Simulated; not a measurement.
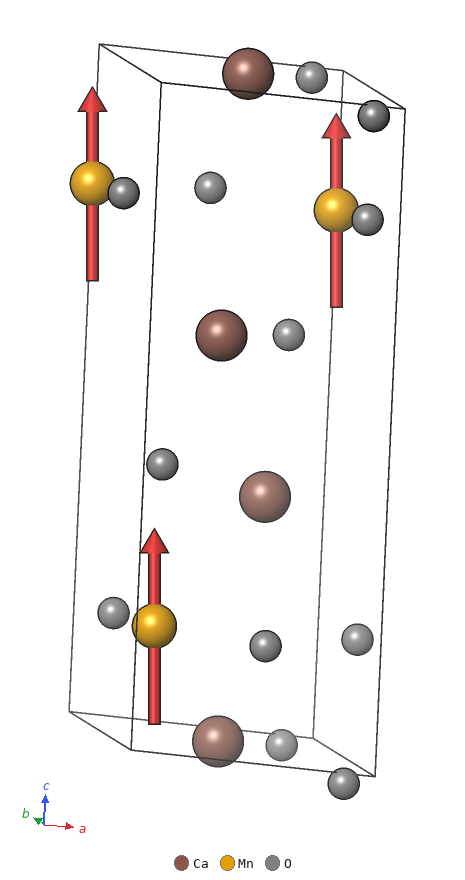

View slightly off an axis, drawn as a spheres-only model. The cell (the run's own, in a reduced setting) is outlined; an atom on or near a face, edge or corner is repeated at each equivalent position. Arrows are the site magnetic moments above 0.25 μB (those induced on non-metal atoms are left out); longer means larger, and red and blue are up and down (without spin-orbit coupling the axis itself is arbitrary).

This is the lowest state found for Ca3Mn2O7. The numbers come from DFT, PAW plane waves, PBE+U, using a plane-wave cutoff of 420 eV, k-points about 0.34 Å⁻¹ apart, Fermi-Dirac smearing of 0.1 eV, U_eff = 5.92 eV on Mn d, collinear spins.

> What is the magnetic arrangement?

Parallel main moments (within this cell). Site moments: 2 Mn +3.1 to +3.2 μB. The net spin moment of the whole cell is 6.0 μB.

Shown is a known structure type with the cell strained and the atoms shaken on purpose, as it stood before any relaxation. It was the input of a calculation with the program.

At this level of theory the cell isn't at rest (force components up to 2.0 eV/Å), so its distances can differ from those at equilibrium, the more so the softer the solid, and its magnetic state may change on relaxation.

The run behind this (12 atoms in its input) took 65 s of wall time on 2 threads (processor not recorded). The program was a development build.
